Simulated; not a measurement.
## Ge$_{7}$Si$_{9}$: one change and its effect

System: Ge$_{7}$Si$_{9}$ (16 atoms in the cell).
Method of run 1: DFT PBEsol, scalar-relativistic, plane waves, PAW, no spin polarisation.

The structure was built on a prototype by a generator; it need not be a known phase. Text and figures count atoms from 1; the logs count them from 0 in places.

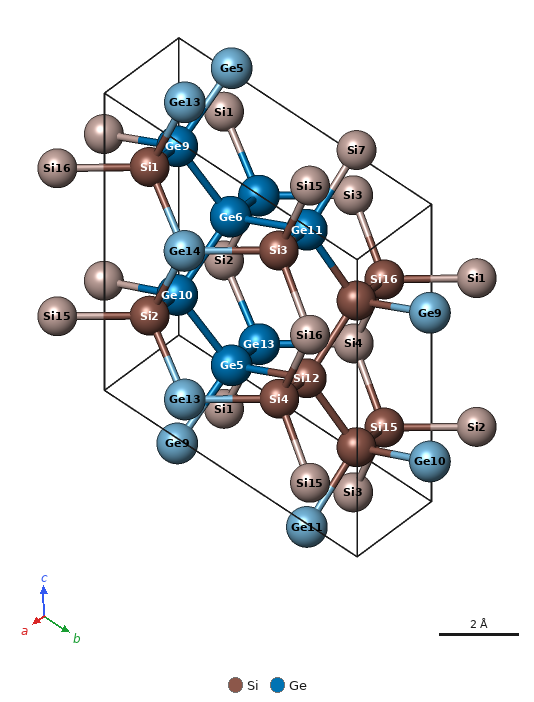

**Figure 1.** The structure (ball-and-stick view of the cell of the calculation, seen slightly off an axis; neighbours outside the cell are drawn fainter; atoms are numbered from 1 in the order of the input).

## The input, run 1
```yaml
crystal:
  lattice:
    - [-0.0004036824, -0.0002330661, -6.4311144909]
    - [-3.8934887153, -6.7428233226, -0.0004890628]
    - [-3.892711933, 6.7423748414, 0.0]
  atoms:
    - { symbol: Si, position: [0.9397841031, 0.1610086507, 0.8307190363] }
    - { symbol: Si, position: [0.9397841031, 0.1610086507, 0.3302896144] }
    - { symbol: Si, position: [0.9404664558, 0.672409683, 0.8362048415] }
    - { symbol: Si, position: [0.9333973833, 0.6723901892, 0.3361950946] }
    - { symbol: Ge, position: [0.4390448341, 0.3382958373, 0.1691479187] }
    - { symbol: Ge, position: [0.4386007857, 0.3340414045, 0.6670207022] }
    - { symbol: Si, position: [0.4328052954, 0.8305956522, 0.1685355275] }
    - { symbol: Si, position: [0.4328052954, 0.8305956522, 0.6620601247] }
    - { symbol: Ge, position: [0.5660704647, 0.1604087696, 0.8304311421] }
    - { symbol: Ge, position: [0.5660704647, 0.1604087696, 0.3299776274] }
    - { symbol: Ge, position: [0.5650913499, 0.6731330153, 0.8365665077] }
    - { symbol: Si, position: [0.5639338506, 0.6724225869, 0.3362112934] }
    - { symbol: Ge, position: [0.0571672698, 0.3350732278, 0.1675366139] }
    - { symbol: Ge, position: [0.0575000468, 0.3337711876, 0.6668855938] }
    - { symbol: Si, position: [0.0637391489, 0.8322183617, 0.1670365725] }
    - { symbol: Si, position: [0.0637391489, 0.8322183617, 0.6651817892] }
basis:
  ecutwfc: 420
kpoints:
  mp_grid: { grid: [2, 2, 2] }
  band_path: { path: [[0.0, 0.0, 0.0], [0.05, 0.0, 0.0]], npoints: 1 }
hamiltonian:
  xc: pbesol
scf:
  occupations: { method: gaussian, width: 0.01 }
  n_extra_bands: 11
output:
  forces: true
  stress: true
  eigenvalues: true
```

Command:
```bash
dft run input.yaml --threads 4 --pin off --max-ram 10240MiB --backend cpu --events-out ev --progress --plain --runs-dir out
```

Hardware: 4 threads of Arm Neoverse N1, 54 GiB of memory available, shared host.

## Output, shortened to warnings, some set-up lines, iterations and results (run 1)
```
Basis set: ecut = 420 eV, 6567 PW (Γ), exchange–correlation on 90×108×108 points (8 copies of the dense FFT grid, shifted against one another)
Symmetry: 2 space group operations
k-points: 6 of 8
Initial density: superposition of atomic densities (neutral atoms: chi_scale 0, normalization atom), corrected by the library's trained network
[...]
SCF iter   1: F=—  HF=-35366.713350 eV  |F-HF|=—  |Δ(HF+E_count)|=         —  Δρ=2.79e-3  dr2=2.80e-2  ethr=1.77e-3  ⟨swp⟩=8.3  Hψ=1941  notcnv=0
SCF iter   2: F=—  HF=-35366.703863 eV  |F-HF|=—  |Δ(HF+E_count)|=   9.49e-3  Δρ=1.65e-3  dr2=8.57e-3  ethr=2.09e-5  ⟨swp⟩=2.7  Hψ=662  notcnv=0  defer=26
SCF iter   3: F=—  HF=-35366.702740 eV  |F-HF|=—  |Δ(HF+E_count)|=   1.12e-3  Δρ=4.61e-4  dr2=4.00e-4  ethr=6.39e-6  ⟨swp⟩=2.3  Hψ=886  notcnv=0  defer=26
SCF iter   4: F=—  HF=-35366.702274 eV  |F-HF|=—  |Δ(HF+E_count)|=   4.66e-4  Δρ=1.32e-4  dr2=5.81e-5  ethr=2.98e-7  ⟨swp⟩=2.0  Hψ=844  notcnv=0  defer=26
SCF iter   5: F=—  HF=-35366.702353 eV  |F-HF|=—  |Δ(HF+E_count)|=   7.93e-5  Δρ=4.08e-5  dr2=8.15e-6  ethr=4.34e-8  ⟨swp⟩=2.2  Hψ=583  notcnv=0  defer=26
SCF iter   6: F=—  HF=-35366.702357 eV  |F-HF|=—  |Δ(HF+E_count)|=   3.23e-6  Δρ=1.13e-5  dr2=5.58e-7  ethr=6.08e-9  ⟨swp⟩=2.0  Hψ=844  notcnv=0  defer=26
SCF iter   7: F=—  HF=-35366.702357 eV  |F-HF|=—  |Δ(HF+E_count)|=   1.78e-7  Δρ=6.64e-6  dr2=1.43e-7  ethr=7.46e-11  ⟨swp⟩=11.3  Hψ=2175  notcnv=0
SCF iter   8: F=-35366.702357 eV  HF=-35366.702357 eV  |F-HF|=3.27e-9  |Δ(HF+E_count)|=   1.00e-7  Δρ=1.98e-6  dr2=1.28e-8  ethr=7.46e-11  ⟨swp⟩=4.5  Hψ=1564  notcnv=0
SCF 1 converged in 8 iterations: F = -35366.702357 eV  dr2 = 1.28e-8
NSCF: frozen V_eff on 2 k-points
SCF converged after 8 iterations
Free energy (F): -35366.702357 eV
Harris-Foulkes:  -35366.702357 eV  (|F-HF|=3.27e-9)
Internal energy: -35366.702357 eV  (E = F + TS)
E sigma→0 (E₀):  -35366.702357 eV
Fermi energy:    7.606086 eV
--- Per-component energies (eV) ---
  E_band       = -1068.490031
  E_kinetic    = 1145.983746
  E_local      = -21004.782708  (includes V_loc(G=0)·N_el)
  E_nonlocal   = 3178.556182
  E_hartree    = 9355.222687
  E_xc         = -1017.005842
  E_vxc        = -875.011032  (∫ρ·V_xc dr)
  E_paw        = -18348.608668  (= ΣΔE_a)
  E_vpaw       = -2223.692546  (= ΣTr[D̂ρ^β])
  E_aug_tail   = 0.002204  (compensation charges beyond the density's cutoff)
  E_ewald      = -8682.779557
  E_core_change = 6.709599  (= ΣΔE_core)
  E_smearing   = -0.000000  (= −TS)
  E_closure    = -0.000000  (closes the sum)
  Σ components = -35366.702357   (vs F -35366.702357, Δ=0.00e0)
--- Forces (eV/Å), atoms counted from 1 ---
  atom   1  Si    -0.03802044     0.00425239    -0.07387665
  atom   2  Si    -0.01532754    -0.03505286    -0.07387665
  atom   3  Si     0.02855117     0.01648403    -0.04428704
  atom   4  Si     0.01478038     0.00853346    -0.02512760
  atom   5  Ge     0.01904835     0.01099757    -0.06654018
  atom   6  Ge     0.00475371     0.00274456    -0.06769160
  atom   7  Si    -0.01036925     0.00494987    -0.03748922
  atom   8  Si    -0.00089791    -0.01145496    -0.03748922
  atom   9  Ge    -0.03012544    -0.05988643     0.06949769
  atom  10  Ge    -0.06692589     0.00385382     0.06949769
  atom  11  Ge     0.04163362     0.02403718     0.04510898
  atom  12  Si     0.04718710     0.02724348     0.03946051
  atom  13  Ge     0.02644795     0.01526973     0.05960625
  atom  14  Ge     0.01862472     0.01075299     0.08033142
  atom  15  Si    -0.00330662    -0.03972408     0.03143538
  atom  16  Si    -0.03605537     0.01699842     0.03143538
  max |Σ_I F_I| component: 4.84e-6 eV/Å
--- Stress (GPa, compression-positive) ---
        0.767067      -0.011154      -0.006112
       -0.011154       0.779946      -0.003529
       -0.006112      -0.003529      -0.807039
  P = ⅓ Tr σ = 0.2467 GPa (2.467 kbar)
```

For run 2 the input was changed thus:
```diff
-  mp_grid: { grid: [2, 2, 2] }
+  mp_grid: { grid: [6, 6, 6] }
```

What does this change do to the results?

The free energy of run 2 is 52.2 meV per atom lower, which measures how much it depends on this numerical setting. The pressure goes from 0.25 to 0.00 GPa. The largest force goes from 0.097 to 0.001 eV/Å. The number of SCF iterations is the same. The irreducible k-points go from 6 to 68. On the same kind of shared host run 2 took about 14 times as long.

## Output, shortened to warnings, some set-up lines, iterations and results (run 2)
```
Basis set: ecut = 420 eV, 6567 PW (Γ), exchange–correlation on 90×108×108 points (8 copies of the dense FFT grid, shifted against one another)
Symmetry: 2 space group operations
k-points: 68 of 216 (time reversal used)
Initial density: superposition of atomic densities (neutral atoms: chi_scale 0, normalization atom), corrected by the library's trained network
[...]
SCF iter   1: F=—  HF=-35367.549881 eV  |F-HF|=—  |Δ(HF+E_count)|=         —  Δρ=2.57e-3  dr2=3.14e-2  ethr=1.77e-3  ⟨swp⟩=6.9  Hψ=20736  notcnv=0  defer=9
SCF iter   2: F=—  HF=-35367.539876 eV  |F-HF|=—  |Δ(HF+E_count)|=   1.00e-2  Δρ=1.52e-3  dr2=1.02e-2  ethr=2.34e-5  ⟨swp⟩=2.3  Hψ=7093  notcnv=0  defer=344
SCF iter   3: F=—  HF=-35367.538388 eV  |F-HF|=—  |Δ(HF+E_count)|=   1.49e-3  Δρ=4.86e-4  dr2=5.24e-4  ethr=7.61e-6  ⟨swp⟩=2.4  Hψ=9989  notcnv=0  defer=344
SCF iter   4: F=—  HF=-35367.537966 eV  |F-HF|=—  |Δ(HF+E_count)|=   4.21e-4  Δρ=1.48e-4  dr2=1.33e-4  ethr=3.91e-7  ⟨swp⟩=2.0  Hψ=9540  notcnv=0  defer=344
SCF iter   5: F=—  HF=-35367.537981 eV  |F-HF|=—  |Δ(HF+E_count)|=   1.48e-5  Δρ=6.03e-5  dr2=2.06e-5  ethr=9.91e-8  ⟨swp⟩=2.9  Hψ=9561  notcnv=0  defer=344
SCF iter   6: F=—  HF=-35367.538052 eV  |F-HF|=—  |Δ(HF+E_count)|=   7.09e-5  Δρ=1.47e-5  dr2=9.35e-7  ethr=1.54e-8  ⟨swp⟩=2.0  Hψ=9516  notcnv=0  defer=344
SCF iter   7: F=—  HF=-35367.538053 eV  |F-HF|=—  |Δ(HF+E_count)|=   1.10e-6  Δρ=6.48e-6  dr2=1.25e-7  ethr=6.97e-10  ⟨swp⟩=2.0  Hψ=9516  notcnv=0  defer=344
SCF iter   8: F=-35367.538053 eV  HF=-35367.538053 eV  |F-HF|=1.16e-8  |Δ(HF+E_count)|=   4.82e-8  Δρ=2.12e-6  dr2=1.69e-8  ethr=7.46e-11  ⟨swp⟩=10.2  Hψ=21329  notcnv=0
SCF 1 converged in 8 iterations: F = -35367.538053 eV  dr2 = 1.69e-8
NSCF: frozen V_eff on 2 k-points
SCF converged after 8 iterations
Free energy (F): -35367.538053 eV
Harris-Foulkes:  -35367.538053 eV  (|F-HF|=1.16e-8)
Internal energy: -35367.538053 eV  (E = F + TS)
E sigma→0 (E₀):  -35367.538053 eV
Fermi energy:    7.588819 eV
--- Per-component energies (eV) ---
  E_band       = -1072.505519
  E_kinetic    = 1143.661723
  E_local      = -20999.453754  (includes V_loc(G=0)·N_el)
  E_nonlocal   = 3177.485167
  E_hartree    = 9350.597334
  E_xc         = -1017.010195
  E_vxc        = -874.902944  (∫ρ·V_xc dr)
  E_paw        = -18346.750574  (= ΣΔE_a)
  E_vpaw       = -2220.501015  (= ΣTr[D̂ρ^β])
  E_aug_tail   = 0.002204  (compensation charges beyond the density's cutoff)
  E_ewald      = -8682.779557
  E_core_change = 6.709599  (= ΣΔE_core)
  E_smearing   = -0.000000  (= −TS)
  E_closure    = -0.000000  (closes the sum)
  Σ components = -35367.538053   (vs F -35367.538053, Δ=0.00e0)
--- Forces (eV/Å), atoms counted from 1 ---
  atom   1  Si    -0.00006108     0.00013476    -0.00011062
  atom   2  Si     0.00008616    -0.00012028    -0.00011062
  atom   3  Si     0.00032099     0.00018532     0.00002864
  atom   4  Si    -0.00041829    -0.00024150    -0.00017398
  atom   5  Ge     0.00019428     0.00011217    -0.00005302
  atom   6  Ge    -0.00029392    -0.00016970     0.00033272
  atom   7  Si    -0.00020345    -0.00014568    -0.00023797
  atom   8  Si    -0.00022789    -0.00010335    -0.00023797
  atom   9  Ge     0.00046843     0.00011909     0.00031733
  atom  10  Ge     0.00033735     0.00034613     0.00031733
  atom  11  Ge    -0.00080349    -0.00046389     0.00000756
  atom  12  Si     0.00097927     0.00056538     0.00024359
  atom  13  Ge    -0.00045094    -0.00026035    -0.00027552
  atom  14  Ge     0.00037136     0.00021440    -0.00024898
  atom  15  Si    -0.00006335    -0.00023403     0.00010105
  atom  16  Si    -0.00023435     0.00006215     0.00010105
  max |Σ_I F_I| component: 1.09e-6 eV/Å
--- Stress (GPa, compression-positive) ---
        0.002013      -0.000368      -0.000474
       -0.000368       0.002438      -0.000274
       -0.000474      -0.000274       0.001431
  P = ⅓ Tr σ = 0.0020 GPa (0.020 kbar)
```

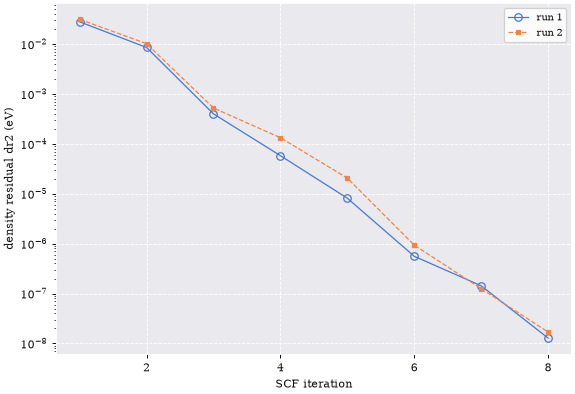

**Figure 2.** Convergence of the two runs: density residual dr2 against the SCF iteration. Run 1 takes 8 iterations in all, and run 2 takes 8.

## The two runs side by side

```csv
quantity,run 1,run 2
outcome,converged,converged
free energy per atom (eV),−2210.4189,−2210.4711
gap on the mesh (eV),0.07,0.08
pressure (GPa),0.25,0.00
largest force (eV/Å),0.097,0.001
SCF iterations,8,8
irreducible k-points,6,68
plane waves at Γ,6567,6567
wall time (shared host),8.3 s,2 min
```

For run 1: The k-point mesh may be coarse for a cell of this size, so the results may not be converged.
